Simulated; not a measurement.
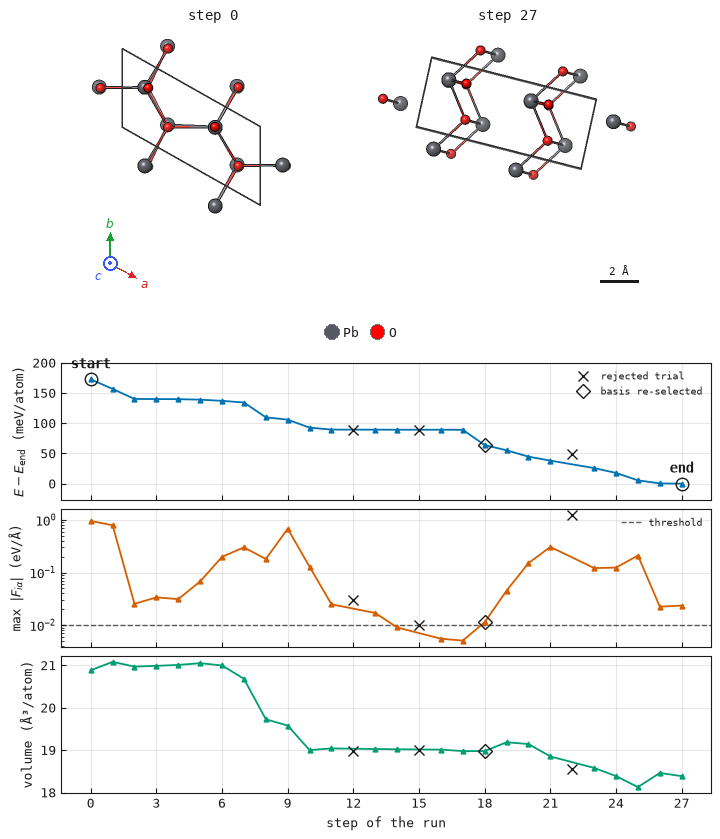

First and last geometry of a relaxation of crystalline PbO (built on the wurtzite type), with the history of the run. A ball-and-stick model of the cell of the calculation, seen along the c axis.

Case: shaken.

Method: DFT, PBEsol, plane waves, PAW.

The input:
```yaml
crystal:
  lattice:
    - [8.3469839313, 0.0549209705, 0.0279893286]
    - [-2.0629645049, 3.5977329997, -0.0471652467]
    - [0.0188075234, -0.062332964, 5.5433940906]
  atoms:
    - { symbol: Pb, position: [0.1625105961, 0.6706349529, -0.0327821671] }
    - { symbol: Pb, position: [0.3274184285, 0.3556695583, 0.477233651] }
    - { symbol: O, position: [0.1871248949, 0.6869960962, 0.3874821009] }
    - { symbol: O, position: [0.3307295511, 0.3296031287, 0.8758269377] }
    - { symbol: Pb, position: [0.6732532684, 0.6668175245, -0.0300784497] }
    - { symbol: Pb, position: [0.8316986356, 0.3454922458, 0.493586188] }
    - { symbol: O, position: [0.6708912886, 0.6707755493, 0.4060652375] }
    - { symbol: O, position: [0.840387529, 0.341705332, 0.9060407625] }
kpoints:
  mp_grid: { grid: [6, 6, 4] }
hamiltonian:
  xc: pbesol
scf:
  occupations: { method: fermi_dirac, width: 0.05 }
relax:
  f_tol: 0.01
  cell: {}
  max_steps: 120
```

Run as
```bash
dft run input.yaml --threads 2 --pin off --max-ram 2211MiB --backend cpu --events-out ev --progress --plain --runs-dir out
```

Q: Did the run converge, and what did it change?

A: The run was cut off at its time limit before the relaxation converged, so the last structure is only a point on the way. The atom that moves furthest relative to the cell is O8 (0.68 Å along [−2 −2 1]). Largest moves by element: O 0.68 Å, Pb 0.61 Å. The volume changes by −12.0 %, with a 8.347 → 8.956 Å (+7.3 %), b 4.147 → 3.744 Å (−9.7 %), c 5.544 → 4.390 Å (−20.8 %), α 91.3° → 90.0°, β 89.6° → 90.0°, γ 119.5° → 91.9°. Among the contacts that change: Pb1–O8 2.364 → 3.611 Å, Pb2–O7 2.531 → 3.610 Å, O4–Pb5 2.541 → 3.609 Å, O3–Pb6 2.653 → 3.611 Å. New near contacts form: Pb1–O3 (3.22 → 2.39 Å), Pb2–O4 (3.33 → 2.39 Å), Pb5–O7 (3.13 → 2.39 Å), Pb6–O8 (3.26 → 2.39 Å). Near contacts open: O4–Pb5 (2.54 → 3.61 Å), Pb1–O8 (2.36 → 3.61 Å), Pb2–O7 (2.53 → 3.61 Å). Bond angles that change, for instance: O3–Pb2–O4 106.8° → 76.5°, O7–Pb6–O8 104.6° → 76.4°, O3–Pb1–O4 101.6° → 77.4°. The space group (tolerance 0.01 Å) goes from P1 (No. 1) to P2_1/c (No. 14). After 23 accepted moves (27 points after the start) the energy has fallen by 173 meV per atom. The largest force component goes from 0.96 to 0.023 eV/Å. The pressure goes from 1.43 to −0.11 GPa. The line search rejected the trial steps at points 12, 15, 22 of the run, counted from 0. At 1 point the geometry stayed and the basis and grid were re-selected for the new cell (energy shift of 25.3 meV per atom at most each time). The run took 25 min on 2 threads of Arm Neoverse N1, on a shared host, peak memory 0.8 GiB.
